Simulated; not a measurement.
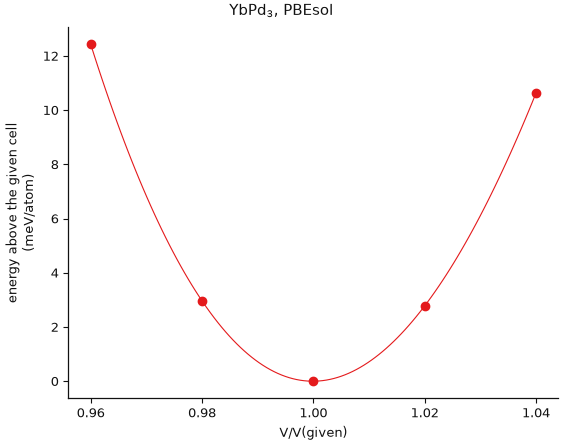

Plotted: energy above the given cell against V/V(given) for YbPd₃, space group Pm-3m (No. 221) (cell built by us, not taken from a database).

Starting cell:
```
Yb Pd
1.0
     4.03954    0.00000    0.00000
     0.00000    4.03954    0.00000
     0.00000    0.00000    4.03954
Yb Pd
1 3
Cartesian
  0.0000 0.0000 0.0000
  0.0000 2.0198 2.0198
  2.0198 2.0198 0.0000
  2.0198 0.0000 2.0198
```

Calculation: plane-wave density functional theory, PAW datasets, Gaussian smearing 0.05 eV: equation of state, the given cell scaled in volume with shape and atoms relaxed at each volume (as far as symmetry leaves them free); third-order Birch-Murnaghan fit. Level: PBEsol, no spin polarisation.

- PAW set: soft_2
- wave cutoff: 420 eV
- k mesh: 8×8×8
- symmetry use: detected

V(given) is 16.48 Å³/atom.

From this curve and the settings, what does the calculation give for the pressure at the same points?

The pressure falls from 6.3 GPa at V/V(given) 0.96 to −4.9 GPa at 1.04, and changes sign near 1.00.

```
V/V(given)  pressure (GPa)
      0.96             6.3
      0.98             3.0
      1.00             0.0
      1.02            -2.6
      1.04            -4.9
```

Timing: 5 of the runs behind this (PBEsol single point; inputs of 4 atoms) took 1.8 to 9.5 s of wall time each (median 2 s), on 4 threads (processor not recorded). Launch command: `dft run input.yaml --threads 4 --pin off --max-ram 4096MiB --backend cpu --events-out ev --progress --plain --runs-dir out`. The program was a development build.
